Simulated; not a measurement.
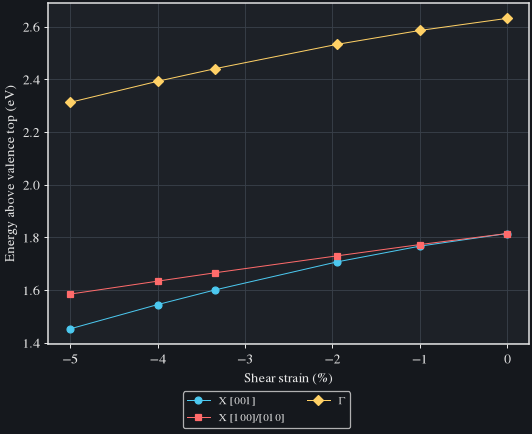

Lowest conduction level at each named k point, counted from the valence-band top at Γ.

System: zincblende AlAs, space group F-43m, 2 atoms in the primitive cell, relaxed with r2SCAN; unstrained, cubic a = 5.678 Å. The cell is sheared in the xy plane (engineering strain), and the atoms are relaxed again with r2SCAN. Points keep the names of the unstrained cell; those that the strain makes unlike carry their directions on the cubic axes x, y, z. Method: r2SCAN, built-in PAW set, no spin polarisation, no spin-orbit coupling, 8×8×8 k mesh, 500 eV cutoff, fixed occupations.

Q: How does the strain split the X points of the conduction band?

A: Unstrained, the X points are equivalent. At −5 % the lowest conduction level is 1.45 eV at X [001] and 1.58 eV at X [100]/[010] above the valence top, a splitting of 0.13 eV, which isn't proportional to the strain.

The values:
```csv
strain,X [001] (eV),X [100]/[010] (eV),Γ (eV)
−5 %,1.45,1.58,2.31
−4 %,1.54,1.63,2.39
−3.34 %,1.60,1.67,2.44
−1.95 %,1.71,1.73,2.53
−1 %,1.77,1.77,2.58
0 %,1.81,1.81,2.63
```

The strain splits the threefold valence top at Γ, and levels count from its highest part. Spin-orbit coupling is left out, which matters for As. The PAW data sets were made with another functional. LDA, GGA and most meta-GGA functionals understate gaps.

Cost: 6 timed runs behind this (r2SCAN single point; inputs of 2 atoms) needed 2.3 to 13 s of wall time each (median 4.5 s), on 2 to 4 threads of Arm Neoverse V1 or Intel Xeon Platinum 8559C (Emerald Rapids), where recorded. Launch command of the longest: `dft run input.yaml --threads 2 --pin off --max-ram 2211MiB --backend cpu --events-out ev --progress --plain --runs-dir out`. Some hosts were shared, and the program was a development build.
